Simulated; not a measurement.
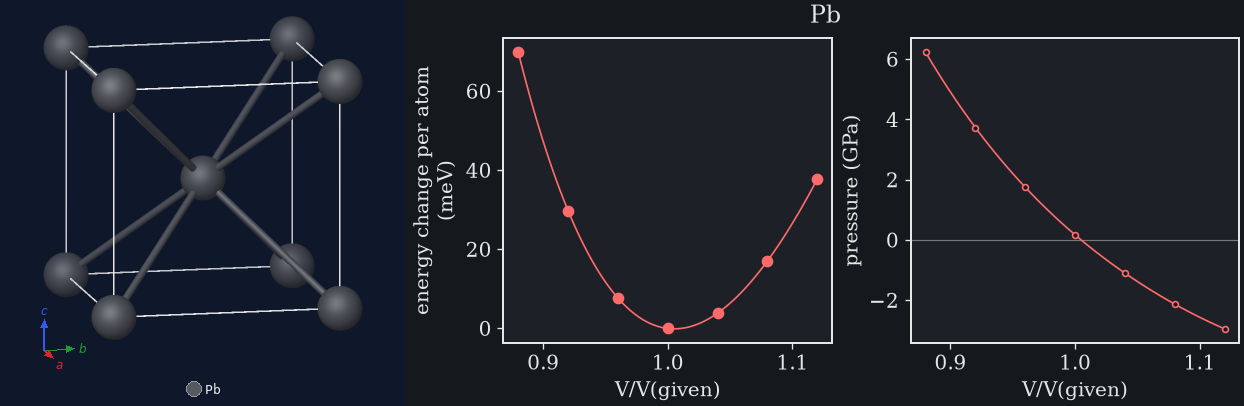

Caption: Energy change per atom and pressure against V/V(given) for Pb, space group Im-3m (No. 229). The conventional cell is drawn beside the plot.

V(given) is 32.84 Å³/atom.

A third-order Birch–Murnaghan fit gives V0 = 33.01 Å³/atom, B0 = 34.3 GPa and B′ = 4.5. The energy change per atom is 69.84 meV at V/V(given) 0.88 and 37.77 meV at 1.12; the lowest computed point is at V/V(given) 1.00 (0.00 meV). The pressure falls from 6.23 GPa at V/V(given) 0.88 to −2.95 GPa at 1.12, and changes sign near 1.01.

How it was computed, with an electronic-structure code: plane-wave DFT, scalar-relativistic PAW made under PBE with cores redone for the functional, no dispersion; the given relaxed cell is scaled uniformly, energy at zero smearing counts from the unscaled cell, pressure at the given Fermi-Dirac smearing is positive in compression. Level: revPBE, no spin polarisation.

- wave cutoff: 420 eV
- smearing width: 0.1 eV
- k mesh: 12×12×12

Cell as given: a = 3.494 Å, b = 3.494 Å, c = 3.494 Å, α = 109.47°, β = 109.47°, γ = 109.47°; 1 atom.

Input of one of the runs behind the figure:
```
crystal:
  lattice:
    - [-1.9900276909, 1.9900276909, 1.9900276909]
    - [1.9900276909, -1.9900276909, 1.9900276909]
    - [1.9900276909, 1.9900276909, -1.9900276909]
  atoms:
    - { symbol: Pb, position: [0.0, 0.0, 0.0] }
hamiltonian:
  xc: revpbe
  pseudopotentials:
    kind: paw
    paw:
      Pb: "pseudopotentials/Pb.paw"
basis:
  ecutwfc: 420
  fft_grid_basis: typed
kpoints:
  mp_grid: { grid: [12, 12, 12], shift: [0, 0, 0] }
magnetization:
  spin_polarized: false
scf:
  occupations: { method: fermi_dirac, width: 0.1 }
  lower_state_search: "off"
output:
  stress: true
  write_density: true
  write_potential: true
  elf: true
  volumetric_format: npy
```

Time and hardware: 7 timed runs behind this (revPBE equation of state) needed 0.86 to 1.2 s of wall time each (median 1.2 s), on 2 threads of Arm Neoverse V1. The hosts were shared, and the program was a development build.
